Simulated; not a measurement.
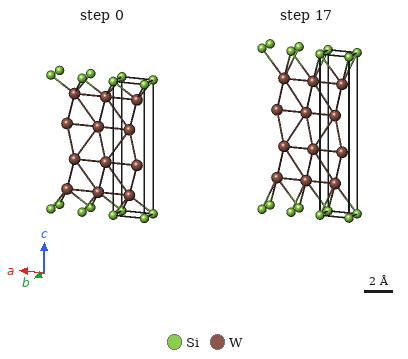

The structure of a crystal of SiW$_{4}$ (a generated structure, set up in P-3m1) (coarse preliminary run) before (left) and after (right) a relaxation, at one scale.

A ball-and-stick model of the cell of the calculation, repeated 3 × 1 × 1 with one cell outlined, seen from a free direction.

Level of theory: DFT PBE, scalar-relativistic, plane waves, PAW. (plane-wave cutoff 420 eV; k-point mesh 6 × 6 × 2; occupations gaussian; smearing width 0.1 eV; no spin polarisation; cell and atoms relaxed; force threshold 0.04 eV/Å; at most 70 steps)

> Summarise the run.

After 13 accepted moves (17 points after the start) the energy has fallen by 935 meV per atom. Largest force component: 8.2 eV/Å at the start, 0.006 eV/Å at the end. Pressure: 34.12 GPa at the start and 0.08 GPa at the end. The line search rejected the trial steps at points 4, 10 of the run, counted from 0. At 2 points the geometry stayed and the basis and grid were re-selected for the new cell (energy shift of 4.3 meV per atom at most each time). The largest moves relative to the cell, 0.59 Å, are those of W atoms. Si stays in place. The volume changes by +4.2 %, with a = b 3.006 → 2.797 Å (−7.0 %), c 9.667 → 11.632 Å (+20.3 %). Near-neighbour distances that change, for instance: W–W 3.121 → 4.587 Å, Si–W 2.167 → 2.686 Å, W–W 3.006 → 2.797 Å, W–W 2.947 → 2.952 Å. Bond angles that change, for instance: W–Si–W 92.1° → 117.3°, W–Si–W 87.9° → 62.7°. The space group stays P-3m1 (No. 164).

The PBE cell relaxation behind this (5 atoms in its input) took 49 s (wall time) on one thread of Arm Neoverse V1, with a peak memory of 0.35 GiB. The command was `dft run input.yaml --threads 1 --pin off --max-ram 2560MiB --backend cpu --events-out ev --progress --plain --runs-dir out`. The host was shared, so the time is rough. The program was a development build.
